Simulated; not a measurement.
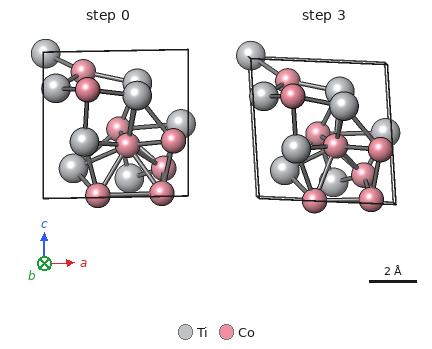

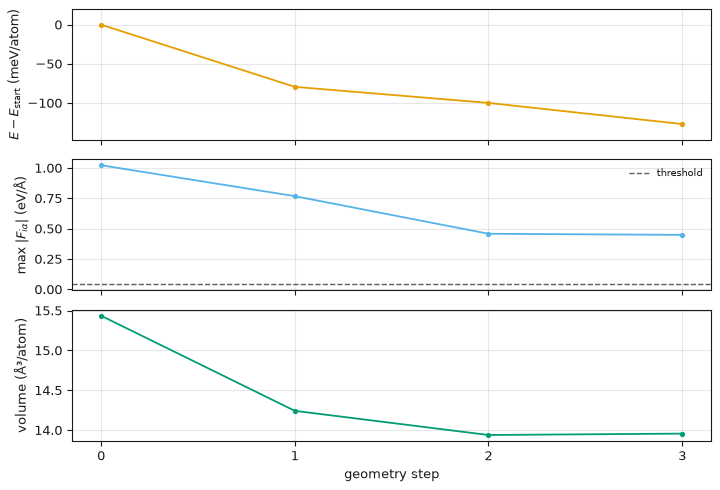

First and last geometry of a relaxation of an amorphous cell of composition TiCo (coarse preliminary run), with the history of the run. A ball-and-stick model of the cell of the calculation, seen along the b axis.

Case: the last frame of the dynamics.

These are results of an electronic-structure code, DFT PBE, scalar-relativistic, plane waves, PAW, not measurements. (plane-wave cutoff 420 eV; k-point mesh 2 × 2 × 2; occupations gaussian; smearing width 0.1 eV; mesh shifted by (0.5, 0.5, 0.5); collinear spin; cell and atoms relaxed; force threshold 0.04 eV/Å; at most 70 steps)

Question: What do the curves and the structures tell?

Answer: The run was cut off at its time limit before the relaxation converged, so the last structure is only a point on the way. The energy falls by 127 meV per atom in 3 geometry steps. The largest force component goes from 1 to 0.45 eV/Å. Pressure: −8.43 GPa at the start and 1.09 GPa at the end. A Co atom moves most relative to the cell: 0.33 Å along [2 2 −1]. By element the largest moves are Co 0.33 Å, Ti 0.32 Å. Cell: a 6.212 → 5.870 Å (−5.5 %), b 6.332 → 6.367 Å (+0.6 %), c 6.284 → 6.015 Å (−4.3 %), α 92.2° → 90.5°, β 88.9° → 95.9°, γ 90.4° → 92.7°. Volume −9.6 %. Near-neighbour distances that change, for instance: Co–Ti 3.384 → 2.763 Å, Co–Ti 3.128 → 2.643 Å, Co–Ti 3.021 → 2.585 Å, Ti–Ti 3.231 → 2.803 Å. Among the angles between lasting bonds that change: Co–Ti–Co 126.3° → 107.0°, Co–Ti–Co 110.8° → 94.1°, Co–Ti–Co 97.4° → 83.5°. The program noted that the starting moments weren't kept.

Limits of the set-up: the k-point mesh may be coarse for a cell with partly filled bands; the periodic images lie only 6.2 Å apart, so the values are limited by the cell's size.

Run time: the PBE cell relaxation behind this (16 atoms in its input) was stopped at its time limit after 18 min of wall time on 2 threads of Arm Neoverse N1, with a peak memory of 0.83 GiB. Launch command: `dft run input.yaml --threads 2 --pin off --max-ram 5120MiB --backend cpu --events-out ev --progress --plain --runs-dir out`. The host was shared with other jobs. The program was a development build.
